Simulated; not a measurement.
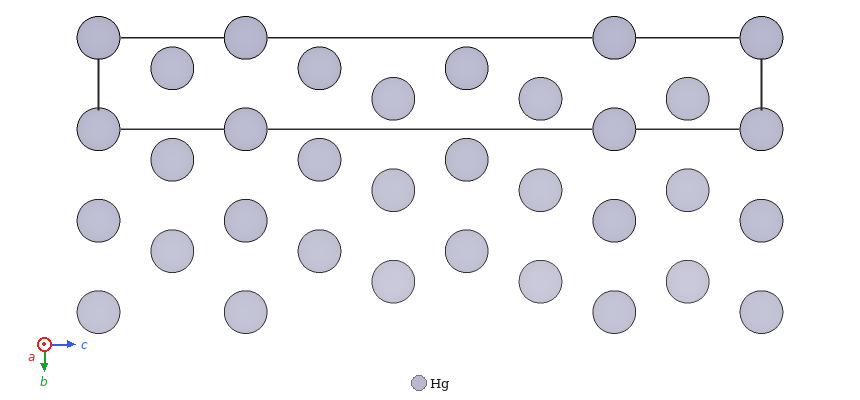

The picture looks along a close-packed row of the hexagonal mesh; c points to the right. Every atom sits on one of the three columns of the mesh; call them A, B, C in the order in which they first turn up. The sequence starts with the first layer at or above the cell's origin.

The compound is Hg, taken as the end point of a relaxation with DFT PBEsol, scalar-relativistic, plane waves, PAW; the starting structure was generated, so it need not be a known form of this composition.

List the layers of one repeat.

Answer. Hg(A) – Hg(B) – Hg(A) – Hg(B) – Hg(C) – Hg(B) – Hg(C) – Hg(A) – Hg(C) (nine layers in 21.35 Å).

Taking all atoms as equal spheres, what packing is it?

Answer. As equal spheres, ABABCBCAC: a mixed close packing, (chh) in Jagodzinski's notation.

What short polytype symbol fits?

Answer. Polytype symbol 9R, Ramsdell's symbol (number of layers in the repeat and lattice).

Timing: the PBEsol cell relaxation behind this (3 atoms in its input) took 3.2 min of wall time on one thread (processor not recorded). The program was a development build.
